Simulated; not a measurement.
# Band-structure calculation of ZrSe₂ (part 2 of 2)

Continued. System: ZrSe₂ (P-3m1, 3 atoms in the cell). Method: DFT, HSE06, plane waves, PAW, no spin polarisation; cutoff 420 eV, 6×6×4 k-mesh, fixed occupations. The structure was built on a prototype by a generator. The geometry comes from this level: r2scan-rvv10.

**File bands.tsv, continued**
```
# largest_residual_norms_ev = 5.162e-5 7.671e-5 8.189e-5 7.958e-5 8.496e-5 6.826e-5 7.836e-5 7.465e-5 8.752e-5 6.694e-5 7.880e-5 9.714e-5 1.563e-4 1.513e-4 2.597e-4 2.772e-4 8.178e-4 8.370e-4 8.239e-4 9.441e-4 9.652e-4 1.202e-3 8.691e-4 7.004e-4 7.749e-4 6.940e-4
0.000000	-53.038968	-50.630646	-50.630646	-50.630237	-50.630237	-50.626094	-50.625796	-50.621191	-50.621191	-50.621107	-50.621107	-29.694436	-29.558234	-29.558234	-14.532770	-13.094559	-5.254916	-2.996117	-2.996117	-0.051005	-0.051005	0.000000	1.793159	1.793159	2.319816	5.066859
0.957627	-53.026969	-50.630758	-50.630526	-50.630003	-50.627626	-50.625580	-50.625539	-50.621054	-50.620900	-50.620544	-50.620389	-29.783562	-29.642388	-29.607409	-13.384998	-13.090788	-5.124624	-3.339776	-2.959054	-2.782741	-2.453234	-1.547844	1.151221	3.474150	3.872397	5.685650
1.510513	-53.025478	-50.630408	-50.630408	-50.630311	-50.627443	-50.625489	-50.625489	-50.620733	-50.620733	-50.620646	-50.620556	-29.712859	-29.712859	-29.636960	-13.149272	-13.149272	-4.192493	-3.964519	-3.964519	-2.608537	-2.608537	-2.033518	2.562669	3.481382	3.481382	4.869848
2.727537	-53.038966	-50.630572	-50.630572	-50.630308	-50.630308	-50.625999	-50.625894	-50.621274	-50.621274	-50.621025	-50.621025	-29.694608	-29.558241	-29.558241	-14.209480	-13.556732	-3.929080	-2.937809	-2.937809	-2.321069	-0.245357	-0.245357	1.761611	1.761611	2.750942	5.525962
3.685164	-53.026979	-50.630712	-50.630380	-50.630372	-50.627478	-50.625541	-50.625510	-50.621122	-50.620856	-50.620527	-50.620406	-29.783365	-29.642274	-29.607520	-13.498848	-12.950683	-5.233905	-4.092791	-2.991310	-2.839861	-1.185577	-1.132394	0.954337	3.460557	3.855318	5.292563
4.238050	-53.025493	-50.630702	-50.630436	-50.630436	-50.627043	-50.625464	-50.625464	-50.620737	-50.620737	-50.620715	-50.620510	-29.712744	-29.712744	-29.636858	-13.152120	-13.152120	-4.155908	-4.155908	-3.746343	-2.725611	-2.263188	-2.263188	2.647269	3.031899	3.031899	5.737195
5.496121	-53.038773	-50.630649	-50.630646	-50.630231	-50.630185	-50.626085	-50.625790	-50.621190	-50.621181	-50.621104	-50.621095	-29.693600	-29.561968	-29.559046	-14.515402	-13.096213	-5.229153	-3.025690	-2.986857	-0.217967	-0.122535	0.000898	1.834291	1.859892	2.345359	4.940097
6.587491	-53.026979	-50.630712	-50.630380	-50.630372	-50.627478	-50.625541	-50.625510	-50.621122	-50.620856	-50.620527	-50.620406	-29.783365	-29.642274	-29.607520	-13.498848	-12.950683	-5.233905	-4.092791	-2.991310	-2.839861	-1.185577	-1.132394	0.954337	3.460557	3.855318	5.292563
```

**File rho_z.tsv**
```
# z_ang	rho[e/angstrom^3]
# format = dft-planar-average/11
# lattice	3.788112595	0.000000000	0.000000000
# lattice	-1.894056298	3.280601740	0.000000000
# lattice	0.000000000	0.000000000	6.180047338
# sites	3
# site	40	0.000000000	0.000000000	0.000000000
# site	34	-0.000000000	2.187067826	1.568561734
# site	34	1.894056298	1.093533913	4.611485604
0.000000	7.029337e-1
0.137334	6.960817e-1
0.274669	6.647467e-1
0.412003	5.948489e-1
0.549338	5.005166e-1
0.686672	4.164319e-1
0.824006	3.755476e-1
0.961341	4.066011e-1
1.098675	5.456924e-1
1.236009	8.382881e-1
1.373344	1.253582e0
1.510678	1.570594e0
1.648013	1.526590e0
1.785347	1.151267e0
1.922681	7.233251e-1
2.060016	4.290039e-1
2.197350	2.685434e-1
2.334685	1.834488e-1
2.472019	1.319442e-1
2.609353	9.484957e-2
2.746688	6.890212e-2
2.884022	5.288919e-2
3.021356	4.525682e-2
3.158691	4.525682e-2
3.296025	5.288919e-2
3.433360	6.890212e-2
3.570694	9.484957e-2
3.708028	1.319442e-1
3.845363	1.834488e-1
3.982697	2.685434e-1
4.120032	4.290039e-1
4.257366	7.233251e-1
4.394700	1.151267e0
4.532035	1.526590e0
4.669369	1.570594e0
4.806703	1.253582e0
4.944038	8.382881e-1
5.081372	5.456924e-1
5.218707	4.066011e-1
5.356041	3.755476e-1
5.493375	4.164319e-1
5.630710	5.005166e-1
5.768044	5.948489e-1
5.905379	6.647467e-1
6.042713	6.960817e-1
```

**File v_z.tsv**
```
# z_ang	v_es[eV]	v_tot[eV]
# format = dft-planar-average/11
# xc	hse06
# density_cutoff_ev	1680
# datasets	Zr=:simpson_from_first_knot:soft:fock:shift=0	Se=:simpson_from_first_knot:soft:fock:shift=0
# lattice	3.788112595	0.000000000	0.000000000
# lattice	-1.894056298	3.280601740	0.000000000
# lattice	0.000000000	0.000000000	6.180047338
# sites	3
# site	40	0.000000000	0.000000000	0.000000000
# site	34	-0.000000000	2.187067826	1.568561734
# site	34	1.894056298	1.093533913	4.611485604
0.000000	-4.220416e0	-1.378979e1
0.137334	-3.798745e0	-1.335312e1
0.274669	-2.613170e0	-1.210862e1
0.412003	-8.867469e-1	-1.027101e1
0.549338	1.002559e0	-8.220144e0
0.686672	2.494570e0	-6.555850e0
0.824006	3.388367e0	-5.512234e0
0.961341	3.978696e0	-4.839045e0
1.098675	4.558085e0	-4.306429e0
1.236009	5.138626e0	-3.858653e0
1.373344	5.657523e0	-3.456878e0
1.510678	6.104781e0	-3.010417e0
1.648013	6.501037e0	-2.461375e0
1.785347	6.886397e0	-1.779227e0
1.922681	7.322277e0	-9.198784e-1
2.060016	7.902475e0	1.637926e-1
2.197350	8.790409e0	1.586749e0
2.334685	1.007428e1	3.411474e0
2.472019	1.149062e1	5.356708e0
2.609353	1.254780e1	6.915935e0
2.746688	1.314866e1	7.963255e0
2.884022	1.348822e1	8.624787e0
3.021356	1.364480e1	8.946075e0
3.158691	1.364480e1	8.946075e0
3.296025	1.348822e1	8.624787e0
3.433360	1.314866e1	7.963255e0
3.570694	1.254780e1	6.915935e0
3.708028	1.149062e1	5.356708e0
3.845363	1.007428e1	3.411474e0
3.982697	8.790409e0	1.586749e0
4.120032	7.902475e0	1.637926e-1
4.257366	7.322277e0	-9.198784e-1
4.394700	6.886397e0	-1.779227e0
4.532035	6.501037e0	-2.461375e0
4.669369	6.104781e0	-3.010417e0
4.806703	5.657523e0	-3.456878e0
4.944038	5.138626e0	-3.858653e0
5.081372	4.558085e0	-4.306429e0
5.218707	3.978696e0	-4.839045e0
5.356041	3.388367e0	-5.512234e0
5.493375	2.494570e0	-6.555850e0
5.630710	1.002559e0	-8.220144e0
5.768044	-8.867469e-1	-1.027101e1
5.905379	-2.613170e0	-1.210862e1
6.042713	-3.798745e0	-1.335312e1
```

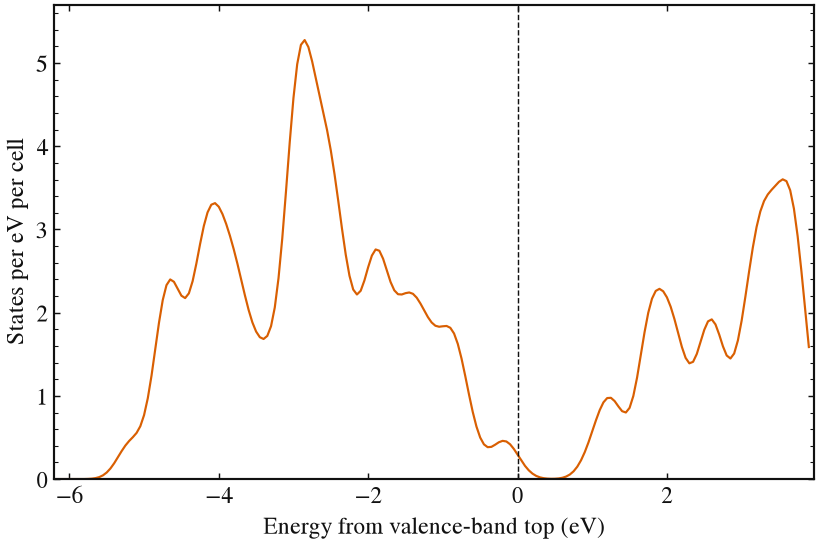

Figure 1. Density of states (the curve is built from the levels of the k mesh with Gaussians 0.4 eV wide, which also blur the band edges), with energies from the valence-band top. There is a gap of 0.95 eV on the k-point mesh. Small ripples come from the finite k-point mesh.

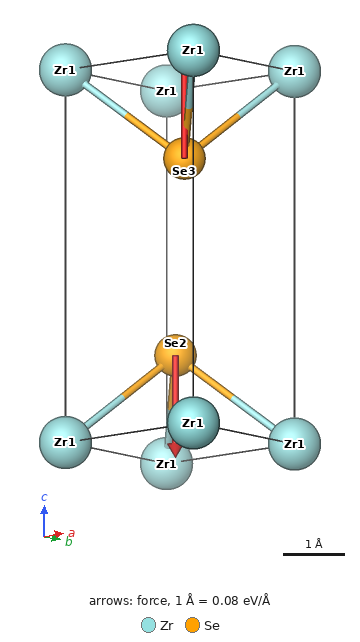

Figure 2. Forces on the atoms as red arrows (ball-and-stick view of the cell of the calculation, seen at an oblique angle; atoms are numbered from 1 in the order of the input). The largest act on Se2, Se3 (0.14 eV/Å). The geometry is not a stationary point of this energy.

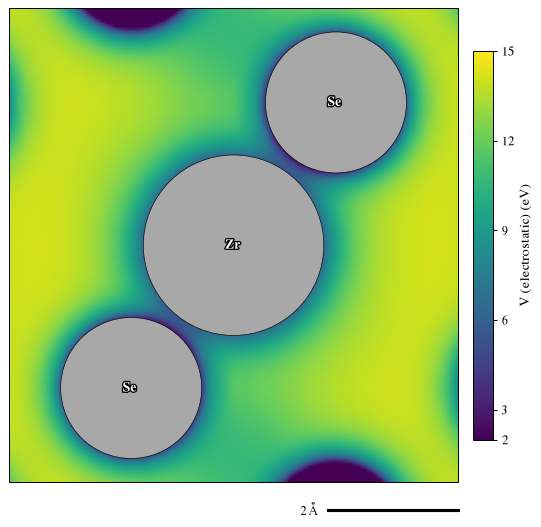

Figure 3. Electrostatic potential energy of an electron on the (110) plane of the conventional cell. Grey discs, where drawn, cover atomic cores. The plane passes through Zr and Se nuclei. Outside the cores the potential energy rises away from the atoms and is highest about 2.6 Å from the nearest atoms; outside the discs it spans about 11 eV, and its zero is arbitrary. The fields are those of the smooth PAW valence density.

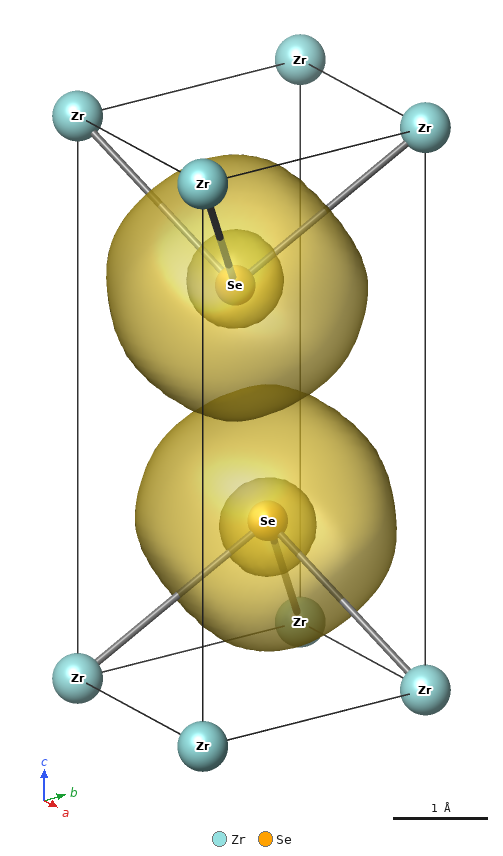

Figure 4. Isosurface of the ELF at 0.6 (yellow), seen slightly off an axis. Only the valence region is drawn (cores and ρ < 0.01 e/Å³ removed). Sticks mark near contacts. The outline is the cell set on symmetry axes. Along the contacts the grid gives the following. Zr–Se (2.69 Å): the ELF is about 0.50 at the midpoint.

The run was set up as follows.

**Input**
```yaml
crystal:
  lattice:
    - [3.7881125951, 0.0, 0.0]
    - [-1.8940562976, 3.2806017397, 0.0]
    - [0.0, 0.0, 6.1800473385]
  atoms:
    - { symbol: Zr, position: [0.0, 0.0, 0.0] }
    - { symbol: Se, position: [0.3333333333, 0.6666666667, 0.2538106342] }
    - { symbol: Se, position: [0.6666666667, 0.3333333333, 0.7461893658] }
kpoints:
  mp_grid: { grid: [6, 6, 4] }
  band_path:
    path:
      - [0.0, 0.0, 0.0]
      - [0.5, 0.0, 0.0]
      - [0.3333333333, 0.3333333333, 0.0]
      - [0.0, 0.0, 0.5]
      - [0.5, 0.0, 0.5]
      - [0.3333333333, 0.3333333333, 0.5]
      - [-0.046875, 0.020833, 0.0]
      - [0.0, 0.5, 0.5]
    npoints: 1
hamiltonian:
  xc: hse06
scf:
  occupations: { method: fixed }
  n_extra_bands: 4
output:
  forces: true
  stress: true
  eigenvalues: true
  write_density: true
  write_potential: true
  elf: true
  volumetric_format: npy
```

Command:
```bash
dft run input.yaml --threads 4 --pin off --max-ram 7372MiB --backend cpu --events-out ev --progress --plain --runs-dir out
```

**Results in brief**

| quantity | value |
| --- | --- |
| outcome | converged |
| space group (tolerance 0.01 Å) | P-3m1 (164) |
| electrons treated | 44 |
| free energy | −15131.6434 eV |
| Fermi energy | 8.409 eV |
| gap on the k-point mesh | 0.95 eV |
| pressure | 0.34 GPa |
| largest force (length of the vector) | 0.137 eV/Å |
| hardware | 4 threads of Arm Neoverse V1, 24 GiB of memory available, shared host |
| wall time | 93 s (CPU time 5.8 min) |
| peak memory | 2.1 GiB |

The program warns: the exchange loop's threshold is looser than advised for the stress; the SCF threshold is looser than advised for the printed stress.
